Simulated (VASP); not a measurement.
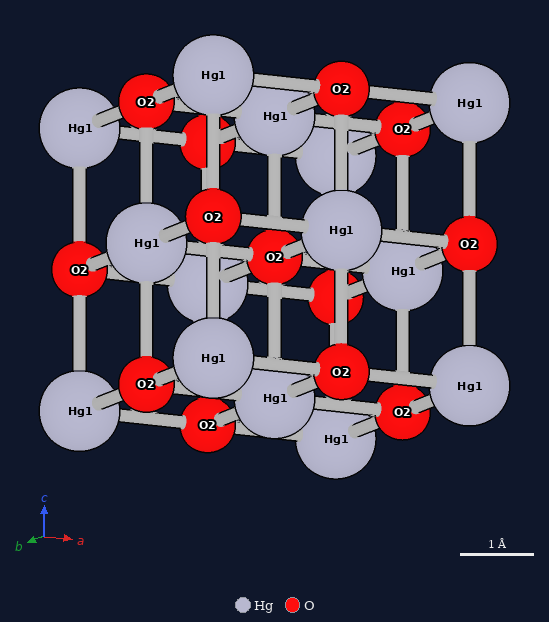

*The input geometry (ball-and-stick view of the cell 4 times as large as that of the calculation, set on its symmetry axes, seen at an oblique angle; atoms are numbered from 1 in the order of the input). An atom can appear more than once, as a periodic image.*

Near neighbours in the periodic cell (some may lie outside the picture): Hg has 6 O at 1.98 Å; O has 6 Hg at 1.98 Å.

# Geometry relaxation of HgO (part 1 of 2)

System: HgO (2 atoms in the cell).
Method: DFT, plane waves, PAW, settings varied from a PBE run (VASP 6.6.1).

The structure was built on a prototype by a generator. Some settings of this run were made unusual or wrong on purpose.

### OSZICAR
```
N       E                     dE             d eps       ncg     rms          rms(c)
DAV:   1     0.981761569163E+02    0.98176E+02   -0.92162E+03  1688   0.101E+03
DAV:   2     0.310971259371E+01   -0.95066E+02   -0.89136E+02  1800   0.268E+02
DAV:   3     0.162575647929E+01   -0.14840E+01   -0.14814E+01  1896   0.349E+01
DAV:   4     0.162410271572E+01   -0.16538E-02   -0.16537E-02  1872   0.121E+00
DAV:   5     0.162410053145E+01   -0.21843E-05   -0.21838E-05  1896   0.386E-02    0.552E+01
DAV:   6     0.386538783482E+01    0.22413E+01   -0.36281E+00  1880   0.316E+01    0.415E+01
DAV:   7     0.390651284786E+01    0.41125E-01   -0.75662E-01  1648   0.911E+00    0.155E+01
DAV:   8     0.391753087897E+01    0.11018E-01   -0.16271E-02  1792   0.176E+00    0.756E-01
DAV:   9     0.391936459829E+01    0.18337E-02   -0.45469E-03  1832   0.145E+00    0.240E-01
DAV:  10     0.391941001217E+01    0.45414E-04   -0.22236E-04  1728   0.143E-01    0.171E-01
DAV:  11     0.391944306449E+01    0.33052E-04   -0.17770E-04  1680   0.170E-01    0.619E-02
DAV:  12     0.391944450829E+01    0.14438E-05   -0.12931E-05  1784   0.565E-02    0.204E-02
DAV:  13     0.391944509771E+01    0.58942E-06   -0.27965E-06  1696   0.182E-02    0.383E-03
DAV:  14     0.391944483629E+01   -0.26142E-06   -0.76396E-07  1712   0.103E-02    0.328E-03
DAV:  15     0.391944495722E+01    0.12093E-06   -0.59227E-08   832   0.337E-03    0.356E-04
DAV:  16     0.391944496734E+01    0.10118E-07   -0.11777E-08   808   0.106E-03
   1 F= 0.39194450E+01 E0= 0.39198154E+01  d E =0.391944E+01
       N       E                     dE             d eps       ncg     rms          rms(c)
DAV:   1    -0.959644631361E+02   -0.99884E+02   -0.56767E+03  1536   0.294E+02    0.786E+01
DAV:   2    -0.600442274922E+01    0.89960E+02   -0.22297E+02  2208   0.795E+01    0.477E+02
DAV:   3    -0.167701739918E+02   -0.10766E+02   -0.33111E+00  1848   0.854E+00    0.587E+02
DAV:   4     0.754346553310E+02    0.92205E+02   -0.24578E+02  1504   0.993E+01    0.266E+02
DAV:   5     0.718699278388E+02   -0.35647E+01   -0.81446E+00  1720   0.132E+01    0.300E+02
DAV:   6     0.747472014647E+02    0.28773E+01   -0.20650E+00  1600   0.135E+01    0.306E+02
DAV:   7     0.572856064435E+02   -0.17462E+02   -0.12435E+01  1616   0.220E+01    0.146E+02
DAV:   8     0.779749989261E+02    0.20689E+02   -0.23583E+01  1552   0.278E+01    0.112E+02
DAV:   9     0.765217852421E+02   -0.14532E+01   -0.14850E+00  1552   0.643E+00    0.979E+01
DAV:  10     0.787483003379E+02    0.22265E+01   -0.36263E+00  1552   0.126E+01    0.639E+01
DAV:  11     0.787081445032E+02   -0.40156E-01   -0.88951E-02  1640   0.138E+00    0.621E+01
DAV:  12     0.787722960320E+02    0.64152E-01   -0.48640E-02  1576   0.122E+00    0.544E+01
DAV:  13     0.788143754251E+02    0.42079E-01   -0.10836E-01  1560   0.182E+00    0.252E+01
DAV:  14     0.788133211606E+02   -0.10543E-02   -0.12153E-02  1800   0.616E-01    0.183E+01
DAV:  15     0.788179452441E+02    0.46241E-02   -0.11559E-02  1536   0.553E-01    0.895E+00
DAV:  16     0.788321932816E+02    0.14248E-01   -0.63782E-03  1688   0.382E-01    0.501E+00
DAV:  17     0.788383183659E+02    0.61251E-02   -0.34573E-03  1592   0.341E-01    0.410E+00
DAV:  18     0.788391779129E+02    0.85955E-03   -0.17166E-03  1664   0.238E-01    0.334E+00
DAV:  19     0.788390873530E+02   -0.90560E-04   -0.23326E-04  1656   0.651E-02    0.148E+00
DAV:  20     0.788391225104E+02    0.35157E-04   -0.80502E-05  1704   0.401E-02    0.611E-01
DAV:  21     0.788391395958E+02    0.17085E-04   -0.12878E-05  1744   0.217E-02    0.336E-01
DAV:  22     0.788391482154E+02    0.86196E-05   -0.83836E-06  1696   0.156E-02    0.179E-01
DAV:  23     0.788391511448E+02    0.29294E-05   -0.41558E-06  1640   0.109E-02    0.753E-02
DAV:  24     0.788391525500E+02    0.14052E-05   -0.37767E-07  1744   0.343E-03    0.413E-02
DAV:  25     0.788391533632E+02    0.81321E-06   -0.24039E-08   920   0.994E-04    0.276E-02
DAV:  26     0.788391540293E+02    0.66609E-06   -0.61463E-08   800   0.132E-03    0.163E-02
DAV:  27     0.788391544020E+02    0.37273E-06   -0.53955E-08   784   0.116E-03    0.786E-03
DAV:  28     0.788391545104E+02    0.10837E-06   -0.75508E-09   784   0.411E-04    0.362E-03
DAV:  29     0.788391545132E+02    0.27349E-08   -0.94523E-10   784   0.152E-04
   2 F= 0.78839155E+02 E0= 0.78843704E+02  d E =0.749197E+02
       N       E                     dE             d eps       ncg     rms          rms(c)
DAV:   1    -0.315440584086E+03   -0.39428E+03   -0.49540E+03  1544   0.498E+02    0.133E+02
DAV:   2    -0.305181395355E+02    0.28492E+03   -0.35068E+02  1680   0.143E+02    0.145E+02
DAV:   3    -0.720558156990E+01    0.23313E+02   -0.46181E+01  1736   0.475E+01    0.958E+01
DAV:   4    -0.428099507153E+01    0.29246E+01   -0.13683E+01  1632   0.543E+01    0.400E+01
DAV:   5    -0.362463577099E+01    0.65636E+00   -0.21120E+00  1616   0.147E+01    0.179E+01
DAV:   6    -0.372946177143E+01   -0.10483E+00   -0.41547E-01  1704   0.551E+00    0.269E+00
DAV:   7    -0.373146347814E+01   -0.20017E-02   -0.71475E-03  1768   0.868E-01    0.147E+00
DAV:   8    -0.373226163973E+01   -0.79816E-03   -0.68402E-04  1808   0.268E-01    0.267E-01
DAV:   9    -0.373217078201E+01    0.90858E-04   -0.20953E-04  1800   0.189E-01    0.310E-02
DAV:  10    -0.373217242927E+01   -0.16473E-05   -0.17376E-05  1872   0.528E-02    0.164E-02
DAV:  11    -0.373217161009E+01    0.81918E-06   -0.23057E-06  1792   0.235E-02    0.687E-03
DAV:  12    -0.373217159221E+01    0.17876E-07   -0.21818E-07  1688   0.423E-03
   3 F= -.37321716E+01 E0= -.37316798E+01  d E =-.765162E+01
       N       E                     dE             d eps       ncg     rms          rms(c)
DAV:   1    -0.377124368177E+01   -0.39072E-01   -0.49456E-01  1648   0.864E+00    0.114E+00
DAV:   2    -0.374712616751E+01    0.24118E-01   -0.39524E-02  1624   0.256E+00    0.577E-01
DAV:   3    -0.374462415289E+01    0.25020E-02   -0.39944E-03  1840   0.105E+00    0.573E-01
DAV:   4    -0.374439614793E+01    0.22800E-03   -0.33278E-04  1632   0.158E-01    0.223E-01
DAV:   5    -0.374435831641E+01    0.37832E-04   -0.36821E-05  2000   0.930E-02    0.858E-03
DAV:   6    -0.374435946053E+01   -0.11441E-05   -0.88652E-06  1680   0.252E-02    0.542E-03
DAV:   7    -0.374435948059E+01   -0.20060E-07   -0.34909E-07  1840   0.565E-03
   4 F= -.37443595E+01 E0= -.37438507E+01  d E =-.766380E+01
       N       E                     dE             d eps       ncg     rms          rms(c)
DAV:   1    -0.375817675741E+01   -0.13817E-01   -0.21043E-01  1656   0.562E+00    0.746E-01
DAV:   2    -0.374789312377E+01    0.10284E-01   -0.16899E-02  1624   0.167E+00    0.366E-01
DAV:   3    -0.374684090441E+01    0.10522E-02   -0.16950E-03  1864   0.683E-01    0.365E-01
DAV:   4    -0.374674463487E+01    0.96270E-04   -0.14087E-04  1640   0.103E-01    0.145E-01
DAV:   5    -0.374672728590E+01    0.17349E-04   -0.15866E-05  1968   0.603E-02    0.545E-03
DAV:   6    -0.374672770790E+01   -0.42199E-06   -0.38087E-06  1704   0.165E-02    0.362E-03
DAV:   7    -0.374672770928E+01   -0.13813E-08   -0.14982E-07  1152   0.390E-03
   5 F= -.37467277E+01 E0= -.37462067E+01  d E =-.766617E+01
       N       E                     dE             d eps       ncg     rms          rms(c)
DAV:   1    -0.375563082700E+01   -0.89031E-02   -0.19643E-01  1648   0.542E+00    0.725E-01
DAV:   2    -0.374599547673E+01    0.96354E-02   -0.15874E-02  1632   0.161E+00    0.348E-01
DAV:   3    -0.374501543571E+01    0.98004E-03   -0.15849E-03  1856   0.660E-01    0.351E-01
DAV:   4    -0.374492719811E+01    0.88238E-04   -0.13055E-04  1648   0.979E-02    0.144E-01
DAV:   5    -0.374490982985E+01    0.17368E-04   -0.14868E-05  1976   0.595E-02    0.527E-03
DAV:   6    -0.374491022209E+01   -0.39224E-06   -0.35733E-06  1672   0.160E-02    0.345E-03
DAV:   7    -0.374491021964E+01    0.24475E-08   -0.11634E-07  1072   0.336E-03
   6 F= -.37449102E+01 E0= -.37443770E+01  d E =-.766436E+01
       N       E                     dE             d eps       ncg     rms          rms(c)
DAV:   1    -0.383728743697E+01   -0.92377E-01   -0.18689E+00  1664   0.168E+01    0.208E+00
DAV:   2    -0.374878124282E+01    0.88506E-01   -0.13922E-01  1656   0.484E+00    0.961E-01
DAV:   3    -0.373818347675E+01    0.10598E-01   -0.19309E-02  1808   0.224E+00    0.964E-01
DAV:   4    -0.373752887617E+01    0.65460E-03   -0.11308E-03  1648   0.296E-01    0.428E-01
DAV:   5    -0.373740316161E+01    0.12571E-03   -0.12456E-04  1656   0.158E-01    0.927E-03
DAV:   6    -0.373740670274E+01   -0.35411E-05   -0.25145E-05  1720   0.430E-02    0.912E-03
DAV:   7    -0.373740726263E+01   -0.55989E-06   -0.71448E-07  1880   0.981E-03    0.517E-03
DAV:   8    -0.373740759675E+01   -0.33411E-06   -0.41818E-07  1600   0.722E-03    0.270E-03
DAV:   9    -0.373740757245E+01    0.24293E-07   -0.10310E-08   816   0.111E-03
   7 F= -.37374076E+01 E0= -.37369103E+01  d E =0.750265E-02
       N       E                     dE             d eps       ncg     rms          rms(c)
DAV:   1    -0.379580606896E+01   -0.58398E-01   -0.90381E-01  1648   0.117E+01    0.154E+00
DAV:   2    -0.375193658612E+01    0.43869E-01   -0.71868E-02  1624   0.343E+00    0.760E-01
DAV:   3    -0.374720329678E+01    0.47333E-02   -0.76769E-03  1848   0.146E+00    0.780E-01
DAV:   4    -0.374681053289E+01    0.39276E-03   -0.58771E-04  1648   0.207E-01    0.321E-01
DAV:   5    -0.374672993355E+01    0.80599E-04   -0.65121E-05  2048   0.133E-01    0.110E-02
DAV:   6    -0.374673203998E+01   -0.21064E-05   -0.16005E-05  1648   0.350E-02    0.669E-03
DAV:   7    -0.374673210286E+01   -0.62879E-07   -0.37372E-07  1784   0.571E-03
   8 F= -.37467321E+01 E0= -.37462105E+01  d E =-.182188E-02
```

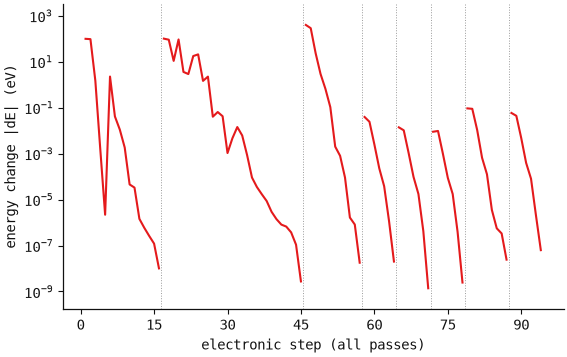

*Convergence of the self-consistent field: energy change |dE| against the electronic step. Each stretch between dotted lines is the SCF of one geometry step of a relaxation.*

The 8 ionic steps take 7 to 29 electronic steps each. The density is held fixed in the first few steps, and dE rises again when its update begins.

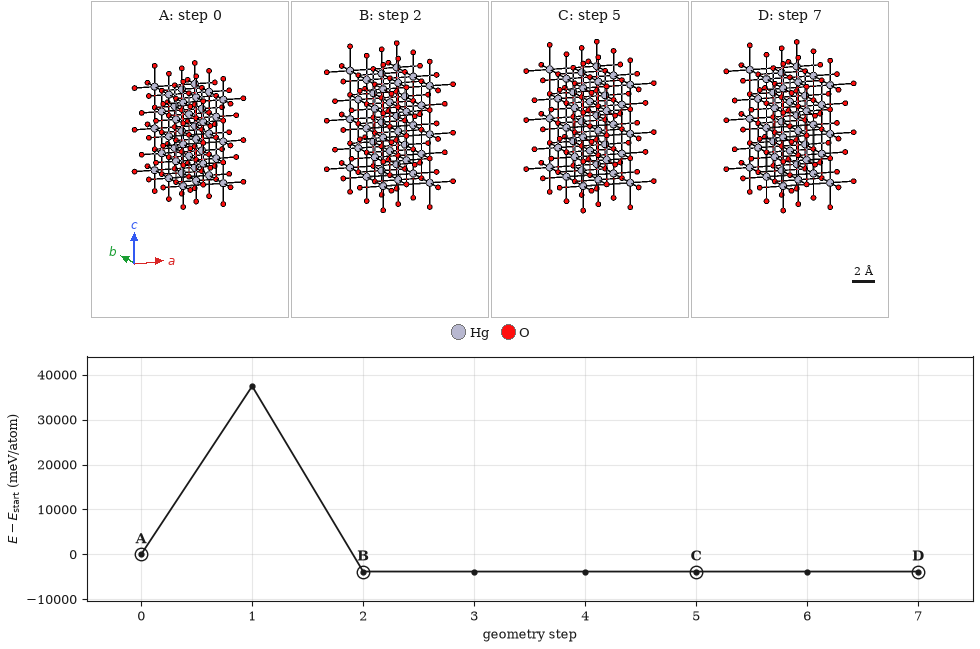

*Frames of the relaxation (ball-and-stick view of the cell 4 times as large as that of the calculation, set on its symmetry axes, repeated 1 × 2 × 2, with bonded neighbours outside it, seen slightly off an axis) above the curves, on which the letters mark them (steps are counted from 0).*

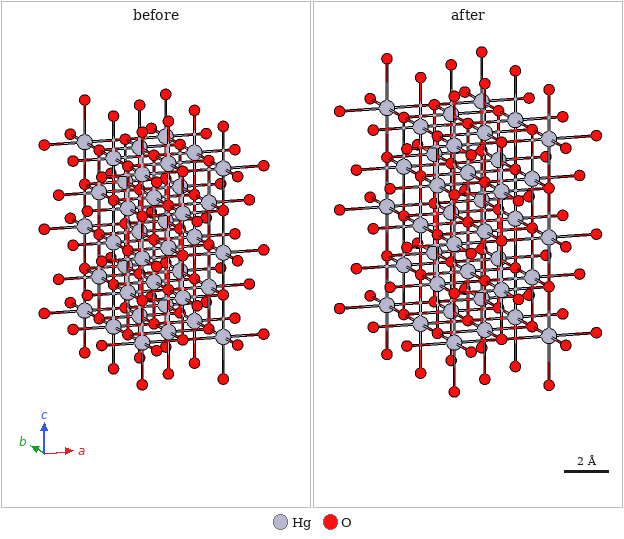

*Before (left) and after (right) the relaxation, at one scale (ball-and-stick view of the cell 4 times as large as that of the calculation, set on its symmetry axes, repeated 1 × 2 × 2, with bonded neighbours outside it, seen slightly off an axis).*

The atoms keep their places relative to the cell (all moves are under 0.005 Å). The volume changes by +60.2 %, with a = b = c 3.960 → 4.633 Å (+17.0 %). Among the contacts that change: Hg1–O2 1.980 → 2.317 Å. The space group stays Fm-3m (No. 225). Over 7 geometry steps the energy falls by 3833 meV per atom. All forces vanish by symmetry, so only the cell relaxes. (Atoms are counted from 1 in the order of the input.)

The VASP run behind this (2 atoms in its input) took 43 s of wall time on one MPI rank of Intel Xeon Platinum 8488C. Launch command: `mpirun -np 1 vasp_std`. The host was shared with other jobs.
